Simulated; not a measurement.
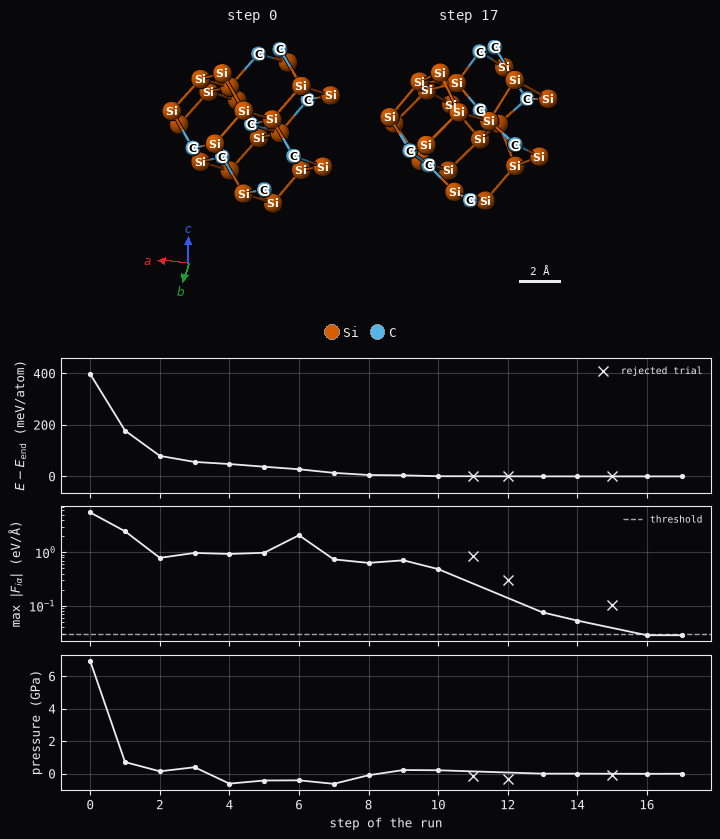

First and last geometry of a relaxation of crystalline Si52C12 (a generated structure, set up in P1), with the history of the run. The picture is a ball-and-stick view of the atoms within 5.0 Å of the atom that moves most (axes of the cell of the calculation (origin shifted)), seen from a free direction.

All numbers below come from DFT, PBEsol, PAW, plane waves. (plane-wave cutoff 420 eV; k-point mesh 1 × 1 × 1; mesh shifted by (0.5, 0.5, 0.5); no spin polarisation; cell relaxed at fixed shape; force threshold 0.03 eV/Å; at most 80 steps)

> What do the curves and the structures tell?

It converged. After 14 accepted moves (17 points after the start) the energy has fallen by 397 meV per atom. Largest force component: 5.5 eV/Å at the start, 0.028 eV/Å at the end. The pressure goes from 6.93 to 0.00 GPa. The line search rejected the trial steps at points 11, 12, 15 of the run, counted from 0. The largest move relative to the cell is that of a C atom, 0.94 Å along [−1 −1 1]. Largest moves by element: C 0.94 Å, Si 0.69 Å. The volume changes by +0.1 %, with a = b = c 10.152 → 10.155 Å (0.0 %). Among the contacts that change: Si–Si 3.607 → 2.880 Å, Si–Si 3.623 → 2.917 Å, C–C 2.228 → 1.531 Å, Si–Si 3.595 → 2.913 Å. New near contacts form: C–C (2.20 → 1.62 Å), C–C (2.23 → 1.53 Å). Among the angles between lasting bonds that change: Si–Si–C 110.0° → 78.7°, Si–Si–Si 109.2° → 86.9°, Si–Si–Si 109.1° → 91.8°. The space group stays P1 (No. 1).

| step | E − E(0), meV/atom | largest force component, eV/Å | pressure, GPa | volume, Å³/atom | note |
| --- | --- | --- | --- | --- | --- |
| 0 | 0.00 | 5.5050 | 6.93 | 16.346 |  |
| 1 | -219.26 | 2.4580 | 0.71 | 16.552 |  |
| 2 | -317.55 | 0.7854 | 0.15 | 16.277 |  |
| 3 | -341.01 | 0.9693 | 0.40 | 16.106 |  |
| 4 | -349.11 | 0.9276 | -0.61 | 16.253 |  |
| 5 | -359.69 | 0.9765 | -0.42 | 16.272 |  |
| 6 | -369.49 | 2.0730 | -0.41 | 16.354 |  |
| 7 | -383.45 | 0.7351 | -0.62 | 16.414 |  |
| 8 | -391.73 | 0.6323 | -0.10 | 16.388 |  |
| 9 | -393.19 | 0.7062 | 0.23 | 16.337 |  |
| 10 | -396.45 | 0.4843 | 0.21 | 16.336 |  |
| 11 | -396.15 | 0.8648 | -0.12 | 16.376 | rejected |
| 12 | -396.17 | 0.3044 | -0.33 | 16.395 | rejected |
| 13 | -397.07 | 0.0755 | 0.00 | 16.361 |  |
| 14 | -397.13 | 0.0531 | 0.00 | 16.360 |  |
| 15 | -397.05 | 0.1020 | -0.05 | 16.367 | rejected |
| 16 | -397.15 | 0.0283 | -0.01 | 16.362 |  |
| 17 | -397.15 | 0.0283 | 0.00 | 16.362 |  |

The run behind this (64 atoms in its input) took 82 s of wall time on 7 threads of Arm Neoverse V2. Command: `dft run in.yaml --threads 7 --pin off --max-ram 13300MiB --runs-dir r --events-out ev --progress --plain`. The host was shared, and the program was a development build.
